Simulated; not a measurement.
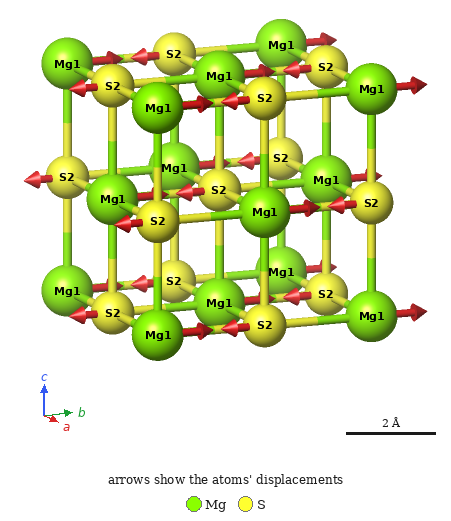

One vibrational mode of crystalline MgS (a generated structure) at the zone centre. Displacements are drawn as red arrows; their common scale and sign are arbitrary. The picture is a ball-and-stick view of the conventional cell (4 times the calculation's cell), seen slightly off an axis. Lengths and directions refer to the drawn axes.

Theory: DFT PBE, scalar-relativistic, plane waves, PAW. Set-up: plane-wave cutoff 420 eV; k-point mesh 8 × 8 × 8; occupations fixed; no spin polarisation.

Frequencies are those without the non-analytic (LO–TO) term.

> Give the symmetry, activity and frequency of this mode.

This is the T₁u mode (triply degenerate; one member of the set is drawn) at 224 cm⁻¹, the only optical level, infrared-active by symmetry. The Mg sublattice moves against the S sublattice, along b; it stretches short Mg–S bonds (2.62 Å); the kinetic energy is shared as Mg 57 %, S 43 %. Its infrared intensity is 28 (D/Å)²/amu for the set. The value is the transverse one; the longitudinal partner lies at 389 cm⁻¹.

Cost: the PBE phonon run behind this needed 2.6 min on one thread of Arm Neoverse V2, with a peak memory of 0.75 GiB. The command was `dft run input.yaml --threads 1 --pin off --max-ram 2560MiB --backend cpu --events-out ev --progress --plain --runs-dir out`. The host was shared, so the time is rough. The program was a development build.
